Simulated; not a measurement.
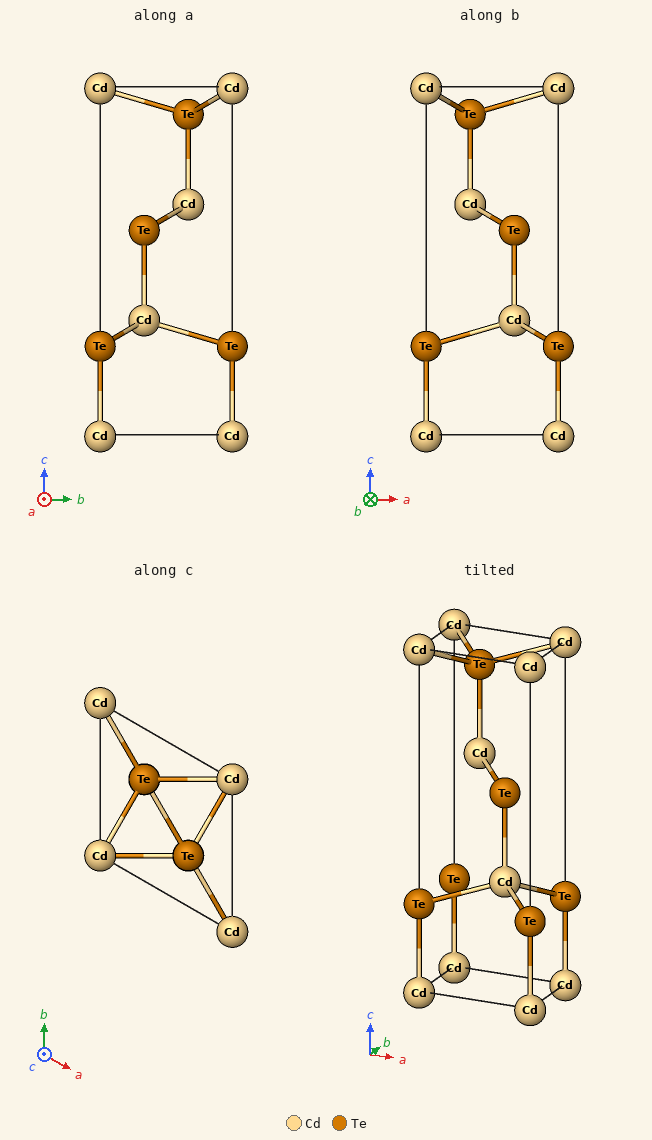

The crystal in a ball-and-stick representation, seen along the a axis, along the b axis, along the c axis and slightly off an axis. The wireframe shows the conventional unit cell.

Lattice parameters: a = 4.824 Å, b = 4.824 Å, c = 11.002 Å, α = 90.00°, β = 90.00°, γ = 120.00°. Put a along x and b in the xy plane.

### From the views, write a POSCAR file, with free fractional coordinates to two decimals.

```
Cd Te
1.0
     4.824    0.000    0.000
    -2.412    4.178    0.000
     0.000    0.000   11.002
Cd Te
3 3
Direct
  0.3333 0.6667 0.66
  0.00 0.00 0.00
  0.6667 0.3333 0.33
  0.3333 0.6667 0.92
  0.00 0.00 0.25
  0.6667 0.3333 0.59
```

Its origin is a structure type filled with these elements by a generator (whether the compound takes this form wasn't checked). The cell was then strained or its atoms displaced on purpose. A calculation with the program used it as input.

Time and hardware: the run behind this (2 atoms in its input) took 10 s (wall time) on one NVIDIA H100 GPU, with 2 threads of AMD EPYC 7R13 (Zen 3). The host was shared, so the time is rough. The program was a development build.
